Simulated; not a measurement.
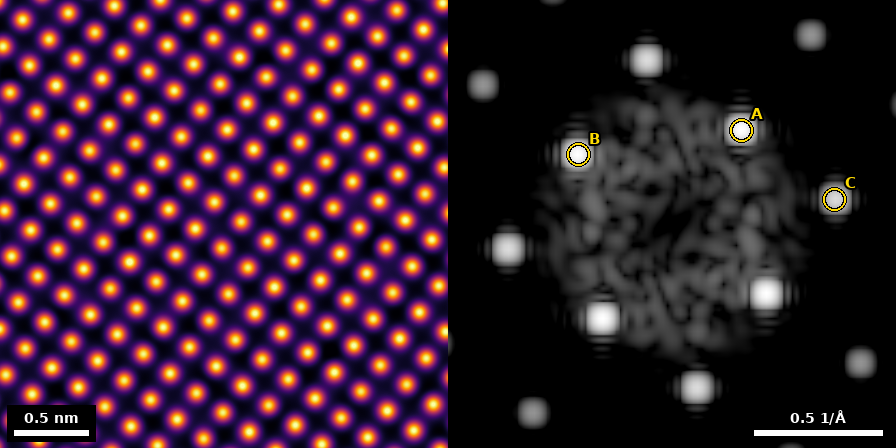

HAADF-like image of Pt (Im-3m, No. 229) along [001]. The image is simulated as a sum over atoms of Z^1.7, blurred by a 1.03 Å probe (no channelling). The speckle of an amorphous layer was added. Structure used: a calculation's starting geometry; the starting structure was generated, so it need not be a known form of this composition.

The right panel is the modulus of the image's Fourier transform on a logarithmic scale.

a = 3.111 Å, b = 3.111 Å, c = 3.111 Å, α = 90.00°, β = 90.00°, γ = 90.00°

> Index the marked spots and give their plane spacings (the zone axis points at the viewer; indices equivalent by symmetry, or all signs reversed, are as good).

A: (-1 1 0), d = 2.20 Å; B: (-1 -1 0), d = 2.20 Å; C: (020), d = 1.56 Å. A and B enclose 90°, and every spot obeys the zone law hu + kv + lw = 0 for [001].

Timing: the PBE single point behind this took 0.44 s of wall time on 4 threads (processor not recorded). The program was a development build.
